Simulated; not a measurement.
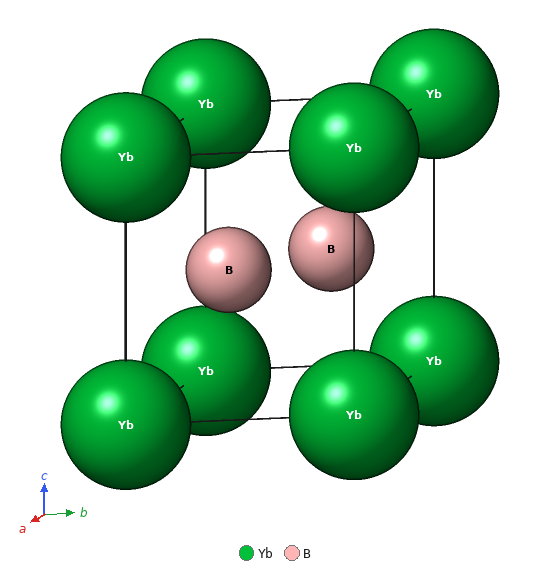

An orthographic spheres-only view of the structure, slightly off an axis. The box is the conventional unit cell; atoms on or close to its faces, edges and corners are drawn wherever they repeat.

YbB₂, AlB₂ type, space group P6/mmm (No. 191), a = 3.229 Å, b = 3.229 Å, c = 3.846 Å, α = 90.00°, β = 90.00°, γ = 120.00°. The cell started as a structure type filled with these elements by a generator (whether the compound takes this form wasn't checked). Earlier steps of the study may have refined or changed the cell and positions. The program was used for an electronic-structure calculation on it.

This one geometry was computed with an electronic-structure code (DFT, plane waves, PAW) at four levels of theory: r2SCAN, PBE with spin-orbit coupling, LDA and PBEsol.

Which level gives the highest pressure at this volume, and what does that say about its equilibrium volume?

Answer. Highest: r2SCAN (-0.5 GPa), which points to the largest equilibrium volume. Lowest, with the smallest volume: LDA (-9.0 GPa). Levels within 0.5 GPa of each other can't be told apart.

How does the band gap change with the level of theory?

Answer. All levels give a metal.

Collect the results in a table.

Answer.
| level | cutoff (eV) | k-mesh of the run's cell | gap (eV) | pressure (GPa) |
| --- | --- | --- | --- | --- |
| r2SCAN | 500 | 12×12×10 | metal | -0.5 |
| PBE with spin-orbit coupling | 420 | 12×12×10 | metal | -1.1 |
| LDA | 420 | 12×12×10 | metal | -9.0 |
| PBEsol | 420 | 12×12×10 | metal | -4.7 |

Gaps are taken on the k-mesh, the band path or extra points of each run.

Wall times with 3 atoms in the input: LDA single point, 3.2 s; PBEsol single point, 3.5 s; r2SCAN single point, 10 s; PBE single point with spin-orbit coupling, 33 s. They ran on 2 threads of Arm Neoverse V1. Launch command: `dft run input.yaml --threads 2 --pin off --max-ram 2662MiB --backend cpu --events-out ev --progress --plain --runs-dir out`. The times give a sense of scale, and aren't a controlled comparison. The hosts were shared, and the program was a development build.
